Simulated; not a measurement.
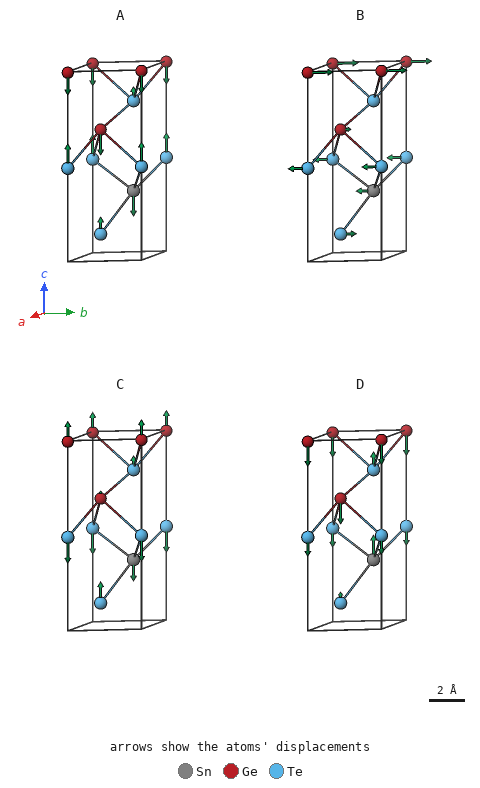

Four optical modes of a crystal of SnGe₂Te₃ (a generated structure) at the zone centre, in no order (one member of each degenerate set). The green arrows are the displacements of the atoms (eigenvector over the root of the mass), of arbitrary overall length and sign. A ball-and-stick model of the cell of the calculation, seen slightly off an axis.

All numbers below come from DFT PBE, scalar-relativistic, plane waves, PAW. (plane-wave cutoff 420 eV; k-point mesh 12 × 12 × 4; occupations fixed; no spin polarisation)

Frequencies are those without the non-analytic (LO–TO) term.

Q: Rank the modes by frequency, softest first.

A: B (48 cm⁻¹), C (69 cm⁻¹), A (109 cm⁻¹), D (152 cm⁻¹). B, E: The Te (1b) atoms hardly move; the Ge (1a) and Te (1c) and Ge (1c) sublattices move against the Te (1a) and Sn sublattices, along b; the kinetic energy is shared as Te 45 %, Ge 35 %, Sn 20 %. C, A₁: The Te (1a) and Sn sublattices move against the Te (1c) and Ge (1a) and Te (1b) and Ge (1c) sublattices, along c; the kinetic energy is shared as Te 66 %, Sn 22 %, Ge 12 %. A, A₁: The Ge (1c) and Sn and Ge (1a) sublattices move against the Te (1a) and Te (1c) and Te (1b) sublattices, along c; the kinetic energy is shared as Te 43 %, Ge 30 %, Sn 27 %. D, A₁: The Ge (1c) and Ge (1a) and Te (1a) sublattices move against the Sn and Te (1b) and Te (1c) sublattices, along c; the kinetic energy is shared as Ge 38 %, Te 33 %, Sn 29 %.

Cost: the PBE phonon run behind this took 32 min of wall time on 4 threads of Arm Neoverse V2, with a peak memory of 5.5 GiB. The command was `dft run input.yaml --threads 4 --pin off --max-ram 8192MiB --backend cpu --events-out ev --progress --plain --runs-dir out`. The host was shared with other jobs. The program was a development build.
